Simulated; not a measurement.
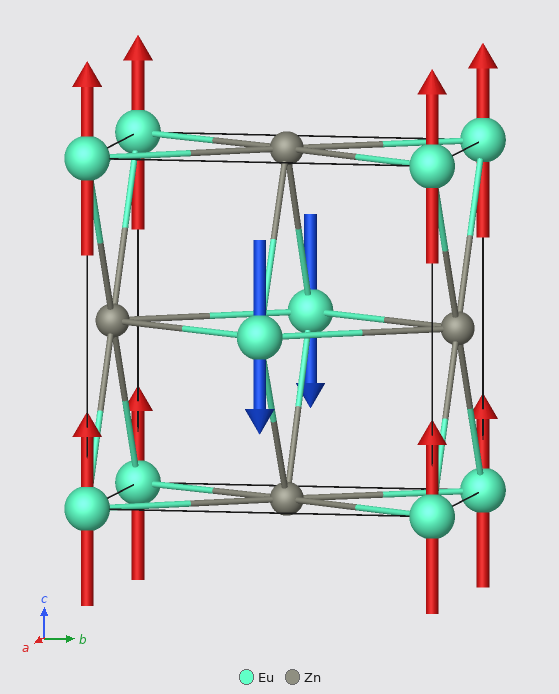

Structure drawing (ball-and-stick), viewed slightly off an axis. The cell (the run's own, in a reduced setting) is drawn as a box. Arrows are the site magnetic moments above 0.25 μB; longer means larger, and red and blue are up and down (without spin-orbit coupling the axis itself is arbitrary).

This is the state reached for EuZn. Level of theory and settings: unnamed code, DFT PBE, scalar-relativistic, plane waves, PAW, plane waves up to 420 eV, k-points about 0.24 Å⁻¹ apart, Gaussian smearing of 0.05 eV, collinear spins.

Name the magnetic order and give the moments.

Antiferromagnetic (within this cell). Site moments: 1 Eu +6.8 μB and 1 Eu −6.8 μB. The net spin moment of the whole cell is 0.0 μB.

The model was built from a structure type known for this compound. The cell was then strained or its atoms displaced on purpose. It was run through an electronic-structure code as a DFT input.

Timing: the PBE single point behind this (4 atoms in its input) took 2 min of wall time on 2 threads (processor not recorded). The program was a development build.
